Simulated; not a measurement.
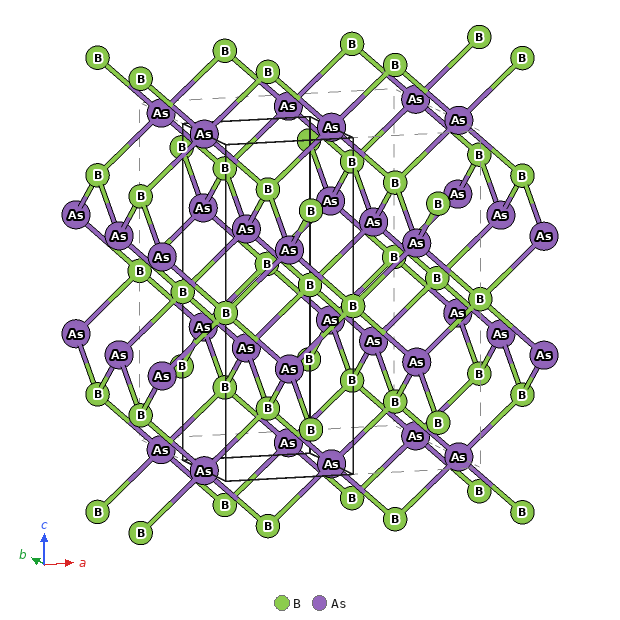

The compound is BAs (space group Pmmm, No. 47), taken as the end point of a relaxation with DFT PBE, scalar-relativistic, plane waves, PAW; the starting structure was generated, so it need not be a known form of this composition.

Bonds are taken as As–B below 2.4 Å. Atoms with one bond or none are removed and atoms with two bonds are replaced by edges, until no such atom is left.

**What kind of net remains, and which atoms are its nodes?**

A binodal (4,4)-connected, three-periodic net: B(1c) and As(1e) are 4-connected nodes; B(2t) and As(2s) are 4-connected nodes, in the ratio 1:2.

**Is the net interpenetrated?**

It is a single net, without interpenetration.

**Give the point symbol of each node (shortest cycle at each angle).**

B(1c) and As(1e): 4²·6²·8²; B(2t) and As(2s): 4·6⁴·8.

The PBE cell relaxation behind this (6 atoms in its input) took 2.5 min on one thread of Intel Xeon Platinum 8488C (Sapphire Rapids), with a peak memory of 0.7 GiB. The host was shared with other jobs. The program was a development build.
